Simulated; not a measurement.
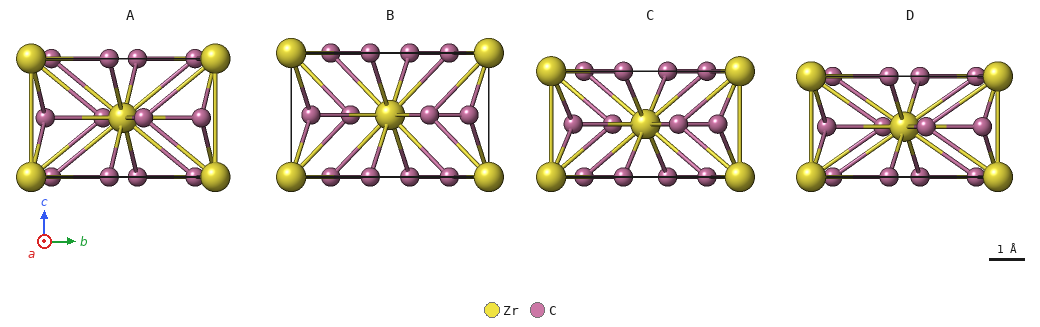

4 geometries from one relaxation of solid ZrC$_{4}$ (a generated structure, set up in I4/m) (coarse preliminary run), in shuffled order. A ball-and-stick model of the conventional cell (2 times the calculation's cell), seen along the a axis. Lengths and directions refer to the drawn axes.

Level of theory: DFT PBE, scalar-relativistic, plane waves, PAW. Set-up: plane-wave cutoff 420 eV; k-point mesh 6 × 6 × 6; occupations gaussian; smearing width 0.1 eV; no spin polarisation; cell and atoms relaxed; force threshold 0.04 eV/Å; at most 70 steps.

> Order the frames from highest to lowest energy.

B, C, D, A. They are steps 0, 3, 6, 16, at +1151 meV per atom, +697 meV per atom, +149 meV per atom relative to the last. The largest moves relative to the cell, 0.50 Å, are those of C atoms. Zr stays in place. The volume changes by −17.1 %, with a = b 5.756 → 5.365 Å (−6.8 %), c 3.611 → 3.447 Å (−4.5 %). Near-neighbour distances that change, for instance: C–C 2.574 → 1.439 Å, C–C 2.564 → 2.002 Å, C–Zr 2.574 → 2.348 Å, C–Zr 2.564 → 2.741 Å. New near contacts form: C–C (2.57 → 1.44 Å). Bond angles that change, for instance: Zr–C–Zr 89.5° → 77.9°, Zr–C–Zr 120.1° → 109.7°. The space group stays I4/m (No. 87). The energy falls by 1151 meV per atom in 13 accepted moves (16 points after the start). Largest force component: 0.61 eV/Å at the start, 0.023 eV/Å at the end. Pressure: −26.60 GPa at the start and −0.27 GPa at the end. The line search rejected the trial steps at points 8, 12 of the run, counted from 0. The SCF was repeated once at an unchanged geometry on a basis and grid sized afresh for the cell, which shifted the energy by 1.9 meV per atom at most. The run took 41 s on 1 thread of Intel(R) Xeon(R) Platinum 8488C (Sapphire Rapids) (shared host), peak memory 0.41 GiB.
